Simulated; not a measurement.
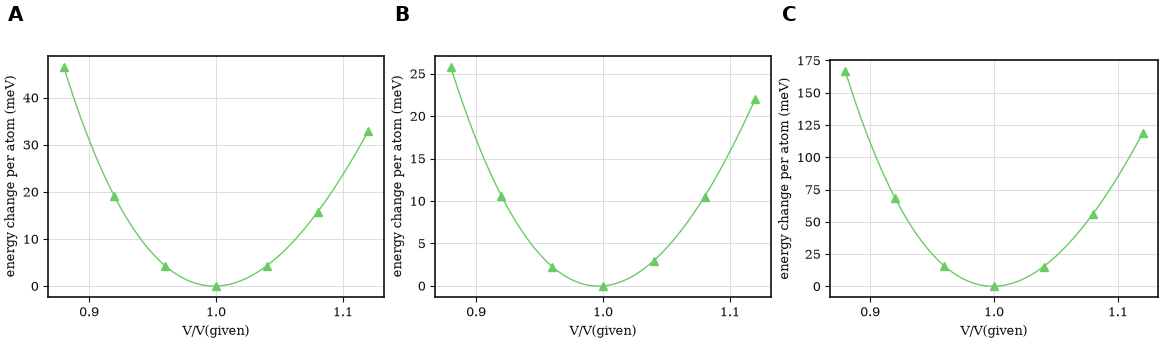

Each panel shows the energy change per atom against V/V(given) for one of these solids: Ba, P6/mmm (No. 191), 66.5 Å³/atom; Mg, P6/mmm (No. 191), 22.8 Å³/atom; Nb, P6_3/mmc (No. 194), 18.6 Å³/atom.

Computed with an electronic-structure code: plane-wave DFT, scalar-relativistic PAW made under PBE with cores redone for the functional, no dispersion; the given relaxed cell is scaled uniformly, energy at zero smearing counts from the unscaled cell, pressure at the given Fermi-Dirac smearing is positive in compression. Level: r2SCAN, no spin polarisation.

Match the panels to the solids.

A is Mg (energy change per atom from 0.00 meV to 46.57 meV, V0 22.82 Å³/atom, B0 37.8 GPa); B is Ba (energy change per atom from 0.00 meV to 25.82 meV, V0 66.22 Å³/atom, B0 7.98 GPa); C is Nb (energy change per atom from 0 meV to 167 meV, V0 18.56 Å³/atom, B0 167 GPa).

Timing: 21 timed runs behind this (r2SCAN equation of state; inputs of 3 to 4 atoms) took 12 to 57 s of wall time each (median 30 s), on one thread of Intel Xeon Platinum 8259CL (Skylake/Cascade Lake). The hosts were shared with other jobs. The program was a development build.
